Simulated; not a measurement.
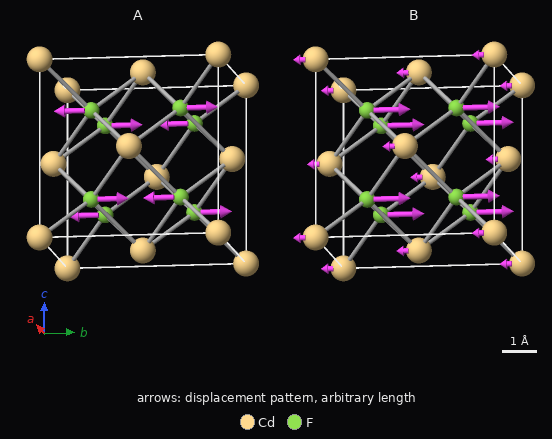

Modes of a crystal of CdF$_{2}$ (a generated structure), space group Fm-3m (No. 225), at the zone centre (one member of each degenerate set). The pink arrows give the relative displacements of the atoms. A ball-and-stick model of the conventional cell (4 times the calculation's cell), seen from a free direction. Lengths and directions refer to the drawn axes.

Level of theory: DFT PBE+D3(BJ), scalar-relativistic, plane waves, PAW.

Frequencies are those without the non-analytic (LO–TO) term.

**Which are infrared-active and which Raman-active?**

A is T₂g, Raman-active by symmetry (295 cm⁻¹). B is T₁u, infrared-active by symmetry (205 cm⁻¹). The crystal has a centre of inversion, so no mode is both.

Timing: the PBE+D3(BJ) phonon run behind this took 7.9 min of wall time on one thread of Arm Neoverse V2, with a peak memory of 1.2 GiB. The host was shared with other jobs. The program was a development build.
